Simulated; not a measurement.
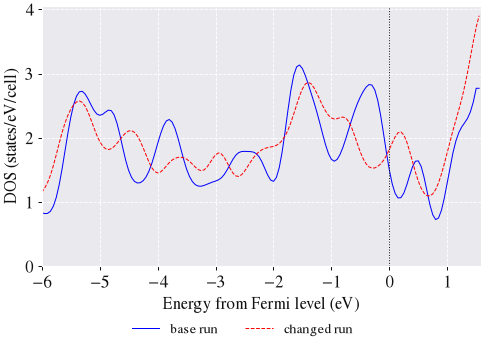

Densities of states of two runs on ZrS₂, space group P-3m1 (No. 164), 3 atoms in the cell, each from its own Fermi level, built from the levels of each run's k mesh with Gaussians 0.4 eV wide, which blur the band edges.

Input of the base run:

```
crystal:
  lattice:
    - [4.750632, 0.0, 0.0]
    - [-2.375316, 4.114171, 0.0]
    - [0.0, 0.0, 3.105491]
  atoms:
    - { symbol: S, position: [0.3333, 0.6667, 0.45] }
    - { symbol: S, position: [0.6667, 0.3333, 0.55] }
    - { symbol: Zr, position: [0.0, 0.0, 0.0] }
  symmetry: { tolerance: 0.0003 }
kpoints:
  mp_grid: { grid: [5, 5, 6], shift: [0, 0, 0] }
magnetization:
  spin_polarized: false
scf:
  occupations: { method: fermi_dirac }
hamiltonian:
  pseudopotentials: { kind: paw }
  xc: r2scan
basis:
  ecutwfc: 500
output:
  forces: true
  stress: true
  eigenvalues: true
```

Command:
```bash
dft run input.yaml --threads 1 --pin off --max-ram 2560MiB --backend cpu --events-out ev --progress --plain --runs-dir out
```

The second run changes kpoints.mp_grid.grid from [5, 5, 6] to [8, 8, 9] and scf.n_extra_bands from the default to 16.

### What do the changes do to the electronic structure?

Both runs have no gap on their mesh. The finer mesh has more levels, so its curve is smoother. The free energy rises by 9.6 meV an atom.

On the base run: The structure was built from a prototype or by substitution, so it need not be a known phase.

Run times: of two timed runs behind this (inputs of 3 atoms), the shorter needed 2 s of wall time and the longer 5.6 s, on one thread of Intel Xeon 6975P-C (Granite Rapids). The hosts were shared, so the times are rough. The program was a development build.
